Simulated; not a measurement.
# Two runs on Rh

System: Rh (Fm-3m, 1 atom in the cell).
Method of run A: DFT PBE, scalar-relativistic, plane waves, PAW, no spin polarisation.

Text and figures count atoms from 1; the logs count them from 0 in places.

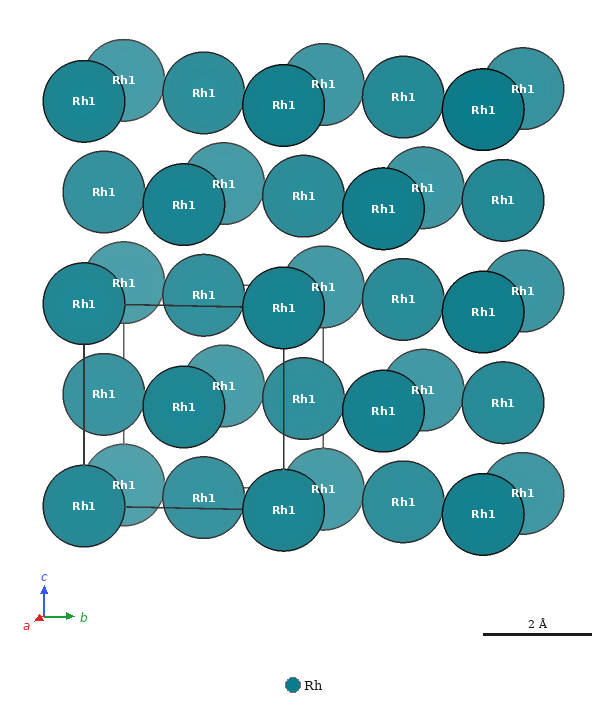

The input geometry (spheres-only view of the cell 4 times as large as that of the calculation, set on its symmetry axes, repeated 1 × 2 × 2, seen slightly off an axis; atoms are numbered from 1 in the order of the input).

Input file, run A:
```yaml
crystal:
  lattice:
    - [0.0, 1.9, 1.9]
    - [1.9, 0.0, 1.9]
    - [1.9, 1.9, 0.0]
  atoms:
    - { symbol: Rh, position: [0.0, 0.0, 0.0] }
basis:
  ecutwfc: 420
  ecutrho_ratio: 4
kpoints:
  mp_grid: { grid: [18, 18, 18] }
hamiltonian:
  xc: pbe
scf:
  occupations: { method: gaussian, width: 0.05 }
output:
  forces: true
  stress: true
  eigenvalues: true
```

Hardware: 8 threads of an Arm (aarch64) CPU, shared host.

Output, shortened to warnings, some set-up lines, iterations and results (run A):
```
Basis set: ecut = 420 eV, 283 PW (Γ), exchange–correlation on 36×36×36 points (8 copies of the dense FFT grid, shifted against one another)
Symmetry: 48 space group operations
k-points: 195 of 5832
Initial density: superposition of atomic densities (neutral atoms: chi_scale 0, normalization atom), corrected by the library's trained network
[...]
SCF iter   1: F=—  HF=-6402.883006 eV  |F-HF|=—  |Δ(HF+E_count)|=         —  Δρ=2.73e-3  dr2=2.51e-4  ethr=1.77e-3  ⟨swp⟩=5.2  Hψ=14214  notcnv=0
SCF iter   2: F=—  HF=-6402.883148 eV  |F-HF|=—  |Δ(HF+E_count)|=   1.42e-4  Δρ=1.41e-3  dr2=5.34e-5  ethr=1.47e-6  ⟨swp⟩=2.9  Hψ=5783  notcnv=0
SCF iter   3: F=—  HF=-6402.883183 eV  |F-HF|=—  |Δ(HF+E_count)|=   3.45e-5  Δρ=6.41e-4  dr2=1.17e-5  ethr=3.14e-7  ⟨swp⟩=2.0  Hψ=3344  notcnv=0
SCF iter   4: F=—  HF=-6402.883195 eV  |F-HF|=—  |Δ(HF+E_count)|=   1.27e-5  Δρ=6.73e-5  dr2=2.40e-7  ethr=6.89e-8  ⟨swp⟩=2.1  Hψ=3449  notcnv=0
SCF iter   5: F=-6402.883195 eV  HF=-6402.883195 eV  |F-HF|=1.16e-9  |Δ(HF+E_count)|=   4.88e-8  Δρ=1.14e-5  dr2=4.31e-9  ethr=1.41e-9  ⟨swp⟩=2.5  Hψ=3952  notcnv=0
SCF iter   6: F=-6402.883195 eV  HF=-6402.883195 eV  |F-HF|=1.32e-10  |Δ(HF+E_count)|=  7.82e-10  Δρ=1.88e-6  dr2=2.42e-10  ethr=2.53e-11  ⟨swp⟩=2.4  Hψ=8795  notcnv=0
SCF 1 converged in 6 iterations: F = -6402.883195 eV  dr2 = 2.42e-10
SCF converged after 6 iterations
Free energy (F): -6402.883195 eV
Harris-Foulkes:  -6402.883195 eV  (|F-HF|=1.32e-10)
Internal energy: -6402.881532 eV  (E = F + TS)
E sigma→0 (E₀):  -6402.882364 eV
Entropy (-TS):   -0.001663 eV (-1.663 meV/atom)
Fermi energy:    22.466993 eV
--- Per-component energies (eV) ---
  E_band       = -84.313141
  E_kinetic    = 573.598043
  E_local      = -1560.441560  (includes V_loc(G=0)·N_el)
  E_nonlocal   = 354.481044
  E_hartree    = 548.946180
  E_xc         = -222.090759
  E_vxc        = -278.834394  (∫ρ·V_xc dr)
  E_paw        = -3586.863186  (= ΣΔE_a)
  E_vpaw       = -271.009962  (= ΣTr[D̂ρ^β])
  E_aug_tail   = 0.000844  (compensation charges beyond the density's cutoff)
  E_ewald      = -2510.512139
  E_smearing   = -0.001663  (= −TS)
  E_closure    = -0.000000  (closes the sum)
  Σ components = -6402.883195   (vs F -6402.883195, Δ=0.00e0)
--- Forces (eV/Å), atoms counted from 1 ---
  atom   1  Rh    -0.00000000     0.00000000     0.00000000
  max |Σ_I F_I| component: 3.29e-32 eV/Å
--- Stress (GPa, compression-positive) ---
        6.382470       0.000000       0.000000
        0.000000       6.382470      -0.000000
       -0.000000      -0.000000       6.382470
  P = ⅓ Tr σ = 6.3825 GPa (63.825 kbar)
```

For run B the input was changed thus:
```diff
-    - [0.0, 1.9, 1.9]
-    - [1.9, 0.0, 1.9]
-    - [1.9, 1.9, 0.0]
+    - [0.0, 1.9265747778, 1.9265747778]
+    - [1.9265747778, 0.0, 1.9265747778]
+    - [1.9265747778, 1.9265747778, 0.0]
```

How does run B compare with run A?

With the same functional and potentials, run B lies 2.6 meV per atom lower. The pressure goes from 6.38 to −4.51 GPa. The volume per atom goes from 13.72 to 14.30 Å³. The cell is scaled evenly with the atoms at fixed fractional positions, so −ΔP/Δ ln V estimates the bulk modulus midway between the two volumes: about 260 GPa. The number of SCF iterations is the same.

Output, shortened to warnings, some set-up lines, iterations and results (run B):
```
Basis set: ecut = 420 eV, 283 PW (Γ), exchange–correlation on 40×40×40 points (8 copies of the dense FFT grid, shifted against one another)
Symmetry: 48 space group operations
k-points: 195 of 5832
Initial density: superposition of atomic densities (neutral atoms: chi_scale 0, normalization atom), corrected by the library's trained network
[...]
SCF iter   1: F=—  HF=-6402.885675 eV  |F-HF|=—  |Δ(HF+E_count)|=         —  Δρ=2.57e-3  dr2=1.72e-4  ethr=1.77e-3  ⟨swp⟩=5.2  Hψ=14203  notcnv=0
SCF iter   2: F=—  HF=-6402.885744 eV  |F-HF|=—  |Δ(HF+E_count)|=   6.92e-5  Δρ=1.34e-3  dr2=4.59e-5  ethr=1.01e-6  ⟨swp⟩=2.6  Hψ=5871  notcnv=0
SCF iter   3: F=—  HF=-6402.885752 eV  |F-HF|=—  |Δ(HF+E_count)|=   7.08e-6  Δρ=5.30e-4  dr2=1.30e-5  ethr=2.70e-7  ⟨swp⟩=2.0  Hψ=3354  notcnv=0
SCF iter   4: F=—  HF=-6402.885754 eV  |F-HF|=—  |Δ(HF+E_count)|=   2.85e-6  Δρ=6.81e-5  dr2=3.80e-7  ethr=7.66e-8  ⟨swp⟩=2.3  Hψ=3558  notcnv=0
SCF iter   5: F=-6402.885754 eV  HF=-6402.885754 eV  |F-HF|=1.63e-9  |Δ(HF+E_count)|=   5.13e-8  Δρ=9.24e-6  dr2=4.28e-9  ethr=2.23e-9  ⟨swp⟩=2.4  Hψ=3794  notcnv=0
SCF iter   6: F=-6402.885754 eV  HF=-6402.885754 eV  |F-HF|=4.63e-10  |Δ(HF+E_count)|=  4.19e-10  Δρ=2.83e-6  dr2=7.84e-10  ethr=2.52e-11  ⟨swp⟩=3.1  Hψ=8448  notcnv=0
SCF 1 converged in 6 iterations: F = -6402.885754 eV  dr2 = 7.84e-10
SCF converged after 6 iterations
Free energy (F): -6402.885754 eV
Harris-Foulkes:  -6402.885754 eV  (|F-HF|=4.63e-10)
Internal energy: -6402.883947 eV  (E = F + TS)
E sigma→0 (E₀):  -6402.884851 eV
Entropy (-TS):   -0.001808 eV (-1.808 meV/atom)
Fermi energy:    21.288813 eV
--- Per-component energies (eV) ---
  E_band       = -101.707177
  E_kinetic    = 572.179510
  E_local      = -1611.333430  (includes V_loc(G=0)·N_el)
  E_nonlocal   = 354.524258
  E_hartree    = 565.973198
  E_xc         = -221.521522
  E_vxc        = -278.053081  (∫ρ·V_xc dr)
  E_paw        = -3586.824172  (= ΣΔE_a)
  E_vpaw       = -270.972775  (= ΣTr[D̂ρ^β])
  E_aug_tail   = 0.000860  (compensation charges beyond the density's cutoff)
  E_ewald      = -2475.882649
  E_smearing   = -0.001808  (= −TS)
  E_closure    = 0.000000  (closes the sum)
  Σ components = -6402.885754   (vs F -6402.885754, Δ=0.00e0)
--- Forces (eV/Å), atoms counted from 1 ---
  atom   1  Rh    -0.00000000    -0.00000000     0.00000000
  max |Σ_I F_I| component: 6.57e-32 eV/Å
--- Stress (GPa, compression-positive) ---
       -4.509931      -0.000000       0.000000
        0.000000      -4.509931      -0.000000
        0.000000      -0.000000      -4.509931
  P = ⅓ Tr σ = -4.5099 GPa (-45.099 kbar)
```

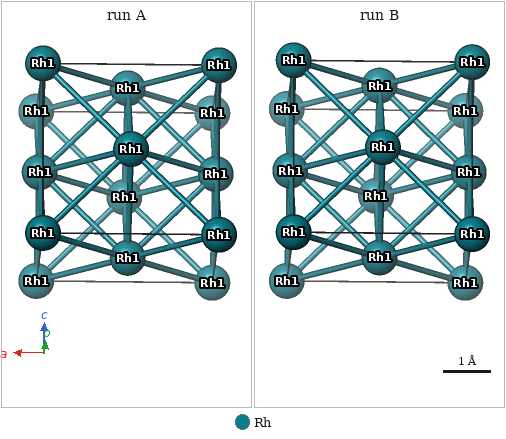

The two input geometries at one scale (ball-and-stick view of the cell 4 times as large as that of the calculation, set on its symmetry axes, seen at an oblique angle). The atoms keep their places relative to the cell (all moves are under 0.005 Å). The volume changes by +4.3 %, with a = b = c 3.800 → 3.853 Å (+1.4 %). Among the contacts that change: Rh1–Rh1 2.687 → 2.725 Å.

The two runs side by side:

| quantity | run A | run B |
| --- | --- | --- |
| outcome | converged | converged |
| free energy per atom (eV) | −6402.8832 | −6402.8858 |
| energy per atom, smearing taken to zero (eV) | −6402.8824 | −6402.8849 |
| gap on the mesh (eV) | 0.00 | 0.00 |
| pressure (GPa) | 6.38 | −4.51 |
| volume per atom (Å³) | 13.72 | 14.30 |
| largest force (eV/Å) | 0.000 | 0.000 |
| SCF iterations | 6 | 6 |
| irreducible k-points | 195 | 195 |
| plane waves at Γ | 283 | 283 |
| wall time (shared host) | 0.79 s | 0.8 s |

For run A: The cell is under a pressure of 6.4 GPa at this level, so it is not at its volume of zero pressure.
